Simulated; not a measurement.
## Run report: Re, geometry relaxation (part 1 of 2)

System: Re (Pm-3n, 8 atoms in the cell).
Method: DFT, revPBE, plane waves (420 eV) with PAW, scalar-relativistic, no spin polarisation.

The structure was built on a prototype by a generator; it need not be a known phase. Figures and captions count atoms from 1; the log counts them from 0 in places.

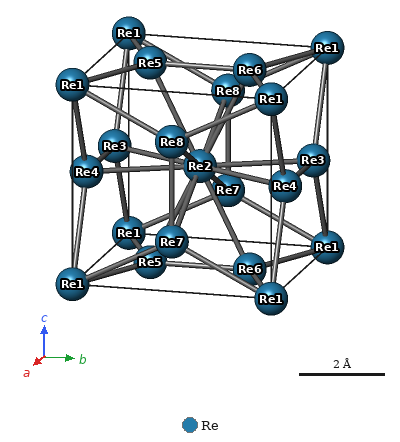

**Figure 1.** The input geometry (ball-and-stick view of the cell of the calculation, seen slightly off an axis; atoms are numbered from 1 in the order of the input). Near neighbours in the crystal (not all of them lie inside the picture): Re has 12 Re at 2.74 Å; Re has 6 Re at 2.45 to 2.74 Å.

Key numbers

- outcome: converged
- space group (tolerance 0.01 Å): Pm-3n (223)
- electrons treated: 120
- free energy: −87016.9888 eV
- Fermi energy: 23.652 eV
- pressure: 0.00 GPa
- final volume: 122.43 Å³
- largest force (length of the vector) at the end: under 0.001 eV/Å
- final cell: a = 4.965 Å, b = 4.965 Å, c = 4.965 Å, α = 90.00°, β = 90.00°, γ = 90.00°
- hardware: 4 threads of Arm Neoverse V1, 24 GiB of memory available, shared host
- wall time: 8.6 s (CPU time 32 s)
- peak memory: 0.53 GiB

Notes

Spin–orbit coupling is left out, which matters for Re.

The input
```yaml
crystal:
  lattice:
    - [4.9008704344, 0.0, 0.0]
    - [0.0, 4.9008704344, 0.0]
    - [0.0, 0.0, 4.9008704344]
  atoms:
    - { symbol: Re, position: [0.0, 0.0, 0.0] }
    - { symbol: Re, position: [0.5, 0.5, 0.5] }
    - { symbol: Re, position: [0.25, 0.0, 0.5] }
    - { symbol: Re, position: [0.75, 0.0, 0.5] }
    - { symbol: Re, position: [0.5, 0.25, 0.0] }
    - { symbol: Re, position: [0.5, 0.75, 0.0] }
    - { symbol: Re, position: [0.0, 0.5, 0.25] }
    - { symbol: Re, position: [0.0, 0.5, 0.75] }
hamiltonian:
  xc: revpbe
  pseudopotentials:
    kind: paw
    paw:
      Re: "pseudopotentials/Re.paw"
basis:
  ecutwfc: 420
  fft_grid_basis: typed
kpoints:
  mp_grid: { grid: [5, 5, 5], shift: [0, 0, 0] }
magnetization:
  spin_polarized: false
scf:
  occupations: { method: fermi_dirac, width: 0.1 }
relax:
  max_steps: 60
  f_tol: 0.01
  cell: {}
output:
  write_density: true
  write_potential: true
  elf: true
  volumetric_format: npy
```

Run as:
```bash
dft run input.yaml --threads 4 --pin off --max-ram 8192MiB --backend cpu --events-out ev --progress --plain --runs-dir out
```

What the program printed
```
Engine: dft, aarch64-unknown-linux-gnu
Pseudopotentials: kind: paw
Pseudopotential: Re, paw, valence charge 15, recommended cutoff 420 eV (normal), [file]
Functional definition: revPBE
  parameter kappa = 1.245
  parameter beta = 0.06672455060314922
  exchange = pbe_x(kappa = kappa, mu = beta*pi^2/3)
  correlation = pbe_c(beta = beta)
Crystal: 8 atoms, lattice volume = 117.712 Å³
Basis set: ecut = 420 eV, 2325 PW (Γ), exchange–correlation on 72×72×72 points (8 copies of the dense FFT grid, shifted against one another)
Bands: 72, of which v1, the nominal top of the filled ones, is band 60 counted from 1 (59 counted from 0)
Symmetry: 48 space group operations
Space group: Pm-3n (ITA 223), of the structure as read, at distance tolerance 4.9e-5 Å
k-points: 10 of 125
Non-local potential: Re, projectors of the file, l = 0: 3, l = 1: 2, l = 2: 2, l = 3: 1
PAW form: soft (Blöchl's): semilocal exchange-correlation on the pseudo side does not see the compensation charge
PAW frozen core: Re, regenerated for the run's functional, and the local potential with it (the file was generated under x = pbe(κ = 0.804, μ = 0.2195149727645171), c = pbe(β = 0.06672455060314922))
PAW one-centre angular grid: Re, 590 points (default); XC on 64 Gauss nodes
Initial density: superposition of atomic densities (neutral atoms: chi_scale 0, normalization atom), corrected by the library's trained network
Initial wavefunctions: pseudopotential atomic-orbital guess
Functional: x = revpbe(κ = 1.245, μ = 0.2195149727645171), c = pbe(β = 0.06672455060314922)
SCF iter   1: F=—  HF=-87016.778266 eV  |F-HF|=—  |Δ(HF+E_count)|=         —  Δρ=7.12e-3  dr2=4.52e-2  ethr=1.77e-3  ⟨swp⟩=4.9  Hψ=2310  notcnv=0
preconditioner: auto → Kerker (q_TF=auto, 2.737 Å⁻¹)  [metal: Δε(μ)=0.011 eV  Ē_g=5.541 eV  σ=0.100 eV  W_gap=0.03  n_scr=32 (ndim 8)  ℏωp=25.6 eV  f_vac=0.000  D(μ)=9.25/eV (n_scr^D=92)]
SCF iter   2: F=—  HF=-87016.778576 eV  |F-HF|=—  |Δ(HF+E_count)|=   3.11e-4  Δρ=3.91e-3  dr2=1.25e-2  ethr=3.77e-5  ⟨swp⟩=1.9  Hψ=877  notcnv=0
SCF iter   3: F=—  HF=-87016.779115 eV  |F-HF|=—  |Δ(HF+E_count)|=   5.38e-4  Δρ=4.28e-4  dr2=1.22e-4  ethr=1.04e-5  ⟨swp⟩=2.0  Hψ=917  notcnv=0
SCF iter   4: F=—  HF=-87016.779115 eV  |F-HF|=—  |Δ(HF+E_count)|=   2.41e-8  Δρ=7.79e-5  dr2=9.58e-6  ethr=1.02e-7  ⟨swp⟩=2.0  Hψ=1002  notcnv=0
SCF iter   5: F=—  HF=-87016.779038 eV  |F-HF|=—  |Δ(HF+E_count)|=   7.64e-5  Δρ=1.86e-5  dr2=3.08e-7  ethr=7.98e-9  ⟨swp⟩=2.0  Hψ=893  notcnv=0
SCF iter   6: F=-87016.779038 eV  HF=-87016.779038 eV  |F-HF|=2.31e-9  |Δ(HF+E_count)|=   4.20e-8  Δρ=2.69e-6  dr2=7.06e-9  ethr=8.33e-11  ⟨swp⟩=7.1  Hψ=4083  notcnv=0
SCF 1 converged in 6 iterations: F = -87016.779038 eV  dr2 = 7.06e-9
  greatest PAW one-centre occupation: 1.000 electrons in one spin orbital (limit 2), on the Re atom at site 1 (counted from 0), in its partial waves of l = 0
relax step   1: F+E_penalty+E_count = -87016.77903808 eV  Δ(F+E_penalty+E_count) = +0.000e0 eV  max|allowed force component| = 6.505e-18 eV/Å  Δτ_max = 0.0000 Å  P = +14.753 GPa  Ω = 117.712 Å³  (6 SCF iters, dr2 threshold 1.00e-7 eV, accepted)
Crystal: 8 atoms, lattice volume = 133.957 Å³
Basis set: ecut = 420 eV, 2601 PW (Γ), exchange–correlation on 72×72×72 points (8 copies of the dense FFT grid, shifted against one another)
Initial density: handed on by an earlier stage of this run
Initial wavefunctions: those handed on with the density
iter 1 solved again at ethr=6.77e-5 eV; its pass at ethr=3.10e-3 eV (dr2=8.12e-2 eV) is discarded
SCF iter   1: F=—  HF=-87015.987558 eV  |F-HF|=—  |Δ(HF+E_count)|=         —  Δρ=6.59e-3  dr2=8.22e-2  ethr=6.77e-5  ⟨swp⟩=1.3  Hψ=3011  notcnv=0
preconditioner: auto → Kerker (q_TF=auto, 2.679 Å⁻¹)  [metal: Δε(μ)=0.023 eV  Ē_g=4.709 eV  σ=0.100 eV  W_gap=0.06  n_scr=32 (ndim 8)  ℏωp=24.0 eV  f_vac=0.000  D(μ)=10.42/eV (n_scr^D=122)]
SCF iter   2: F=—  HF=-87015.986069 eV  |F-HF|=—  |Δ(HF+E_count)|=   1.49e-3  Δρ=3.65e-3  dr2=2.05e-2  ethr=6.77e-5  ⟨swp⟩=1.0  Hψ=720  notcnv=0
SCF iter   3: F=—  HF=-87015.986360 eV  |F-HF|=—  |Δ(HF+E_count)|=   2.90e-4  Δρ=5.82e-4  dr2=2.61e-4  ethr=1.71e-5  ⟨swp⟩=2.0  Hψ=878  notcnv=0
SCF iter   4: F=—  HF=-87015.986730 eV  |F-HF|=—  |Δ(HF+E_count)|=   3.70e-4  Δρ=8.79e-5  dr2=1.12e-5  ethr=2.17e-7  ⟨swp⟩=3.0  Hψ=1438  notcnv=0
iter 5 did not close the SCF: its close was put off for the readings that it lacked (scf_convergence_deferred on its scf_iter line)
SCF iter   5: F=-87015.986729 eV  HF=-87015.986729 eV  |F-HF|=1.59e-7  |Δ(HF+E_count)|=   6.09e-7  Δρ=1.71e-5  dr2=3.74e-7  ethr=9.35e-9  ⟨swp⟩=2.0  Hψ=958  notcnv=0
SCF iter   6: F=-87015.986729 eV  HF=-87015.986729 eV  |F-HF|=5.27e-9  |Δ(HF+E_count)|=   4.96e-8  Δρ=4.84e-6  dr2=2.50e-8  ethr=3.12e-10  ⟨swp⟩=6.5  Hψ=4538  notcnv=0
SCF 2 converged in 6 iterations: F = -87015.986729 eV  dr2 = 2.50e-8
relax step   2: F+E_penalty+E_count = -87015.98672920 eV  Δ(F+E_penalty+E_count) = +7.923e-1 eV  max|allowed force component| = 2.797e-17 eV/Å  Δτ_max = 0.0000 Å  P = -25.173 GPa  Ω = 133.957 Å³  energy of the carried Pulay correction = -1.805e-2 eV  (6 SCF iters, dr2 threshold 8.00e-7 eV, rejected (line search))
Crystal: 8 atoms, lattice volume = 123.233 Å³
Basis set: ecut = 420 eV, 2469 PW (Γ), exchange–correlation on 72×72×72 points (8 copies of the dense FFT grid, shifted against one another)
iter 1 solved again at ethr=1.95e-5 eV; its pass at ethr=3.10e-3 eV (dr2=2.34e-2 eV) is discarded
SCF iter   1: F=—  HF=-87016.977264 eV  |F-HF|=—  |Δ(HF+E_count)|=         —  Δρ=4.06e-3  dr2=2.40e-2  ethr=1.95e-5  ⟨swp⟩=2.2  Hψ=3259  notcnv=0
preconditioner: auto → Kerker (q_TF=auto, 2.716 Å⁻¹)  [metal: Δε(μ)=0.013 eV  Ē_g=5.241 eV  σ=0.100 eV  W_gap=0.03  n_scr=32 (ndim 8)  ℏωp=25.0 eV  f_vac=0.000  D(μ)=9.56/eV (n_scr^D=92)]
SCF iter   2: F=—  HF=-87016.976744 eV  |F-HF|=—  |Δ(HF+E_count)|=   5.20e-4  Δρ=2.30e-3  dr2=6.43e-3  ethr=1.95e-5  ⟨swp⟩=1.0  Hψ=720  notcnv=0
SCF iter   3: F=—  HF=-87016.976769 eV  |F-HF|=—  |Δ(HF+E_count)|=   2.49e-5  Δρ=3.41e-4  dr2=7.76e-5  ethr=5.35e-6  ⟨swp⟩=2.1  Hψ=919  notcnv=0
SCF iter   4: F=—  HF=-87016.976808 eV  |F-HF|=—  |Δ(HF+E_count)|=   3.89e-5  Δρ=5.18e-5  dr2=2.71e-6  ethr=6.47e-8  ⟨swp⟩=2.8  Hψ=1422  notcnv=0
SCF iter   5: F=—  HF=-87016.976808 eV  |F-HF|=—  |Δ(HF+E_count)|=   4.18e-7  Δρ=9.10e-6  dr2=8.26e-8  ethr=2.26e-9  ⟨swp⟩=2.2  Hψ=1055  notcnv=0
SCF iter   6: F=—  HF=-87016.976808 eV  |F-HF|=—  |Δ(HF+E_count)|=   1.05e-8  Δρ=2.54e-6  dr2=5.56e-9  ethr=6.88e-11  ⟨swp⟩=2.5  Hψ=1124  notcnv=0
SCF iter   7: F=-87016.976808 eV  HF=-87016.976808 eV  |F-HF|=4.37e-11  |Δ(HF+E_count)|=  2.62e-10  Δρ=2.56e-7  dr2=4.17e-11  ethr=1.00e-12  ⟨swp⟩=4.8  Hψ=3714  notcnv=0
SCF 3 converged in 7 iterations: F = -87016.976808 eV  dr2 = 4.17e-11
relax step   3: F+E_penalty+E_count = -87016.97680755 eV  Δ(F+E_penalty+E_count) = -1.978e-1 eV  max|allowed force component| = 1.858e-17 eV/Å  Δτ_max = 0.0000 Å  P = -2.203 GPa  Ω = 123.233 Å³  energy of the carried Pulay correction = -6.408e-3 eV  (7 SCF iters, accepted)
Crystal: 8 atoms, lattice volume = 122.429 Å³
Basis set: ecut = 420 eV, 2373 PW (Γ), exchange–correlation on 72×72×72 points (8 copies of the dense FFT grid, shifted against one another)
iter 1 solved again at ethr=1.19e-7 eV; its pass at ethr=3.10e-3 eV (dr2=1.43e-4 eV) is discarded
SCF iter   1: F=—  HF=-87016.983227 eV  |F-HF|=—  |Δ(HF+E_count)|=         —  Δρ=3.19e-4  dr2=1.55e-4  ethr=1.19e-7  ⟨swp⟩=2.2  Hψ=2934  notcnv=0
preconditioner: auto → Kerker (q_TF=auto, 2.719 Å⁻¹)  [metal: Δε(μ)=0.019 eV  Ē_g=5.276 eV  σ=0.100 eV  W_gap=0.05  n_scr=32 (ndim 8)  ℏωp=25.1 eV  f_vac=0.000  D(μ)=9.55/eV (n_scr^D=92)]
SCF iter   2: F=—  HF=-87016.983250 eV  |F-HF|=—  |Δ(HF+E_count)|=   2.34e-5  Δρ=1.79e-4  dr2=4.01e-5  ethr=1.19e-7  ⟨swp⟩=1.0  Hψ=720  notcnv=0
iter 3 did not close the SCF: its close was put off for the readings that it lacked (scf_convergence_deferred on its scf_iter line)
SCF iter   3: F=-87016.983252 eV  HF=-87016.983252 eV  |F-HF|=1.00e-7  |Δ(HF+E_count)|=   1.48e-6  Δρ=2.66e-5  dr2=5.18e-7  ethr=3.34e-8  ⟨swp⟩=2.0  Hψ=874  notcnv=0
iter 4 did not close the SCF: its close was put off for the readings that it lacked (scf_convergence_deferred on its scf_iter line)
SCF iter   4: F=-87016.983252 eV  HF=-87016.983252 eV  |F-HF|=6.21e-9  |Δ(HF+E_count)|=   6.07e-8  Δρ=4.30e-6  dr2=1.86e-8  ethr=4.31e-10  ⟨swp⟩=2.4  Hψ=1209  notcnv=0
iter 5 did not close the SCF: its close was put off for the readings that it lacked (scf_convergence_deferred on its scf_iter line)
SCF iter   5: F=-87016.983252 eV  HF=-87016.983252 eV  |F-HF|=7.28e-11  |Δ(HF+E_count)|=   1.91e-9  Δρ=6.06e-7  dr2=4.58e-10  ethr=1.55e-11  ⟨swp⟩=2.3  Hψ=1090  notcnv=0
SCF iter   6: F=-87016.983252 eV  HF=-87016.983252 eV  |F-HF|=5.82e-11  |Δ(HF+E_count)|=  2.91e-11  Δρ=2.09e-7  dr2=3.71e-11  ethr=1.00e-12  ⟨swp⟩=4.8  Hψ=3191  notcnv=0
SCF 4 converged in 6 iterations: F = -87016.983252 eV  dr2 = 3.71e-11
relax step   4: F+E_penalty+E_count = -87016.98325156 eV  Δ(F+E_penalty+E_count) = -6.444e-3 eV  max|allowed force component| = 1.590e-17 eV/Å  Δτ_max = 0.0000 Å  P = +0.011 GPa  Ω = 122.429 Å³  energy of the carried Pulay correction = -5.494e-3 eV  (6 SCF iters, dr2 threshold 8.00e-7 eV, accepted)
Initial wavefunctions: pseudopotential atomic-orbital guess (no wavefunctions were taken with the density)
iter 1 solved again at ethr=3.25e-8 eV; its pass at ethr=3.10e-3 eV (dr2=3.91e-5 eV) is discarded
SCF iter   1: F=—  HF=-87016.988825 eV  |F-HF|=—  |Δ(HF+E_count)|=         —  Δρ=1.86e-4  dr2=5.58e-6  ethr=3.25e-8  ⟨swp⟩=3.9  Hψ=4017  notcnv=0
preconditioner: auto → Kerker (q_TF=auto, 2.719 Å⁻¹)  [metal: Δε(μ)=0.020 eV  Ē_g=5.275 eV  σ=0.100 eV  W_gap=0.05  n_scr=32 (ndim 8)  ℏωp=25.1 eV  f_vac=0.000  D(μ)=9.55/eV (n_scr^D=92)]
SCF iter   2: F=—  HF=-87016.988840 eV  |F-HF|=—  |Δ(HF+E_count)|=   1.46e-5  Δρ=9.63e-5  dr2=1.43e-6  ethr=4.65e-9  ⟨swp⟩=2.0  Hψ=1207  notcnv=0
SCF iter   3: F=—  HF=-87016.988842 eV  |F-HF|=—  |Δ(HF+E_count)|=   2.39e-6  Δρ=5.10e-6  dr2=7.90e-9  ethr=1.19e-9  ⟨swp⟩=2.0  Hψ=1278  notcnv=0
SCF iter   4: F=—  HF=-87016.988842 eV  |F-HF|=—  |Δ(HF+E_count)|=   6.26e-9  Δρ=6.36e-7  dr2=2.64e-10  ethr=6.58e-12  ⟨swp⟩=2.4  Hψ=889  notcnv=0
iter 5 did not close the SCF: its close was put off for the readings that it lacked (scf_convergence_deferred on its scf_iter line)
SCF iter   5: F=-87016.988842 eV  HF=-87016.988842 eV  |F-HF|=1.46e-11  |Δ(HF+E_count)|=  1.46e-11  Δρ=1.00e-7  dr2=8.77e-12  ethr=1.00e-12  ⟨swp⟩=1.0  Hψ=720  notcnv=0
SCF iter   6: F=-87016.988842 eV  HF=-87016.988842 eV  |F-HF|=2.91e-11  |Δ(HF+E_count)|=  1.46e-11  Δρ=1.48e-8  dr2=9.71e-14  ethr=1.00e-12  ⟨swp⟩=4.0  Hψ=2869  notcnv=0
SCF 5 converged in 6 iterations: F = -87016.988842 eV  dr2 = 9.71e-14
relax step   5: F+E_penalty+E_count = -87016.98884219 eV  Δ(F+E_penalty+E_count) = -5.591e-3 eV  max|allowed force component| = 1.547e-17 eV/Å  Δτ_max = 0.0000 Å  P = +0.004 GPa  Ω = 122.429 Å³  stress off target by 4.26e-3 GPa  SCF on the basis re-selected at this cell (its energy is not comparable with the rows above)  (6 SCF iters)
```

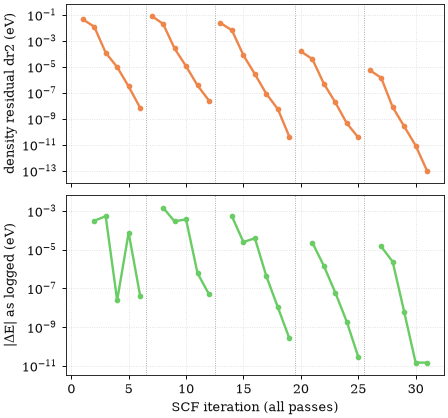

**Figure 2.** Convergence of the self-consistent field: density residual dr2 and size of the energy change against the SCF iteration. The dotted lines part the SCF passes of the relaxation: geometry steps, rejected trials and re-solves on a re-selected basis. The 5 passes take 6 to 7 iterations each, 31 in all.

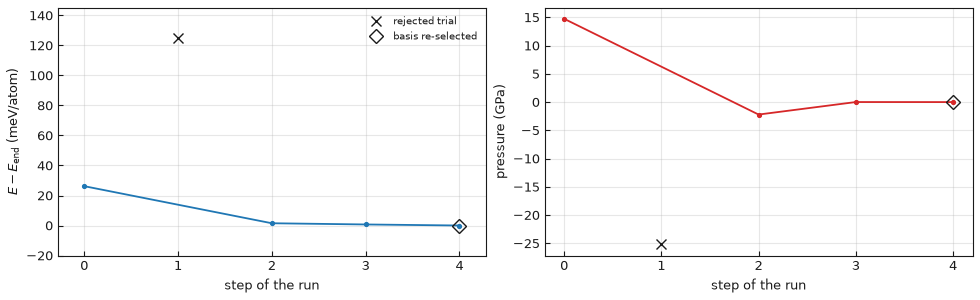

**Figure 3.** Progress of the relaxation, step by step (the first geometry is step 0 here and step 1 in the log).
